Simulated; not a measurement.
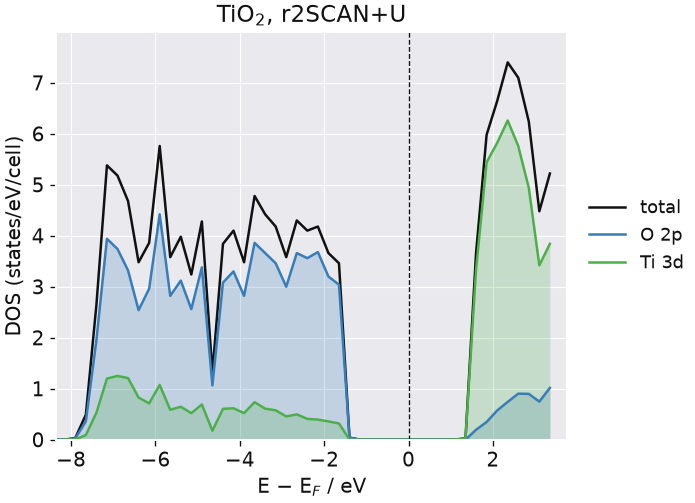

Density of states of TiO₂, space group P1 (No. 1), 6 atoms in the cell, a cell with substituted atoms. Level of theory: DFT with r2SCAN, PAW plane waves, Ueff = 6.44 eV on Ti d, spin-polarised, 6×5×4 k mesh, 500 eV cutoff, Fermi-Dirac smearing of 0.1 eV. Energies are counted from the Fermi level. The partial curves are projected on Löwdin-orthogonalised atomic shells.

There is a gap; over the k points computed it is 2.91 eV. By projected weight, the top eV of the valence band is O 2p (90 %); the bottom eV of the conduction band is Ti 3d (90 %). The gap is of charge-transfer type, from anion p to metal d states. The tallest peak in the window is at 2.3 eV; by projected weight it is Ti 3d (85 %).

The structure was built from a prototype or by substitution, so it need not be a known phase. The atoms aren't at rest in this cell (largest force 4.4 eV/Å), so the relaxed material can differ. The run started without moments. The cell is at 14 GPa in this functional.

Cost: the run behind this (6 atoms in its input) took 24 s of wall time on one thread (processor not recorded). The command was `dft run input.yaml --threads 1 --pin off --max-ram 2560MiB --backend cpu --events-out ev --progress --plain --runs-dir out`. The program was a development build.
